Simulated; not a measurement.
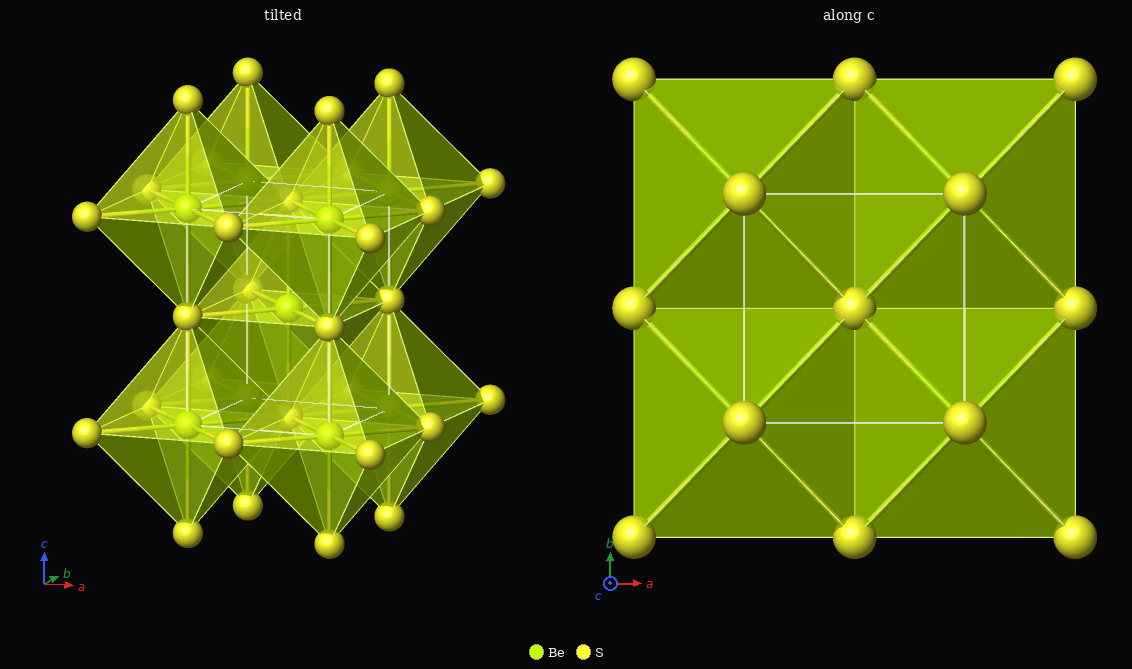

A polyhedral rendering, viewed slightly off an axis and along the c axis. Atoms at the boundary of the conventional unit cell (the box) are drawn once for each face, edge or corner they touch. Some neighbours outside the box are added.

BeS, space group Immm (No. 71), a = 3.217 Å, b = 3.338 Å, c = 4.635 Å, α = 90.00°, β = 90.00°, γ = 90.00°. Its origin is a structure type filled with these elements by a generator (whether the compound takes this form wasn't checked). The cell was then strained or its atoms displaced on purpose. It went into a calculation with the program.

This one geometry was computed with an electronic-structure code (DFT, plane waves, PAW) at three levels of theory: PBE, HSE06 and r2SCAN. It was relaxed with r2SCAN and then strained.

**Which level gives the highest pressure at this volume, and what does that say about its equilibrium volume?**

Highest: PBE (-0.3 GPa) and r2SCAN (0.1 GPa), which points to the largest equilibrium volume. Lowest, with the smallest volume: HSE06 (-1.7 GPa). Levels within 0.5 GPa of each other can't be told apart.

**How does the band gap change with the level of theory?**

PBE: a gap of 0.70 eV, indirect; r2SCAN: a gap of 1.05 eV, indirect; HSE06: a gap of 1.46 eV, indirect.

**Collect the results in a table.**

| level | cutoff (eV) | k-mesh of the run's cell | gap (eV) | pressure (GPa) |
| --- | --- | --- | --- | --- |
| PBE | 420 | 10×10×10 | 0.70 | -0.3 |
| HSE06 | 420 | 6×6×6 | 1.46 | -1.7 |
| r2SCAN | 500 | 10×10×10 | 1.05 | 0.1 |

Gaps are taken on the k-mesh, the band path or extra points of each run.

Wall-clock times with 2 atoms in the input: PBE single point, 2.7 s; r2SCAN single point, 4.8 s; HSE06 single point, 41 s. They ran on 4 threads of Intel Xeon Platinum 8259CL (Skylake/Cascade Lake). Launch command: `dft run input.yaml --threads 4 --pin off --max-ram 3686MiB --backend cpu --events-out ev --progress --plain --runs-dir out`. This isn't a like-for-like benchmark. The hosts were shared, and the program was a development build.
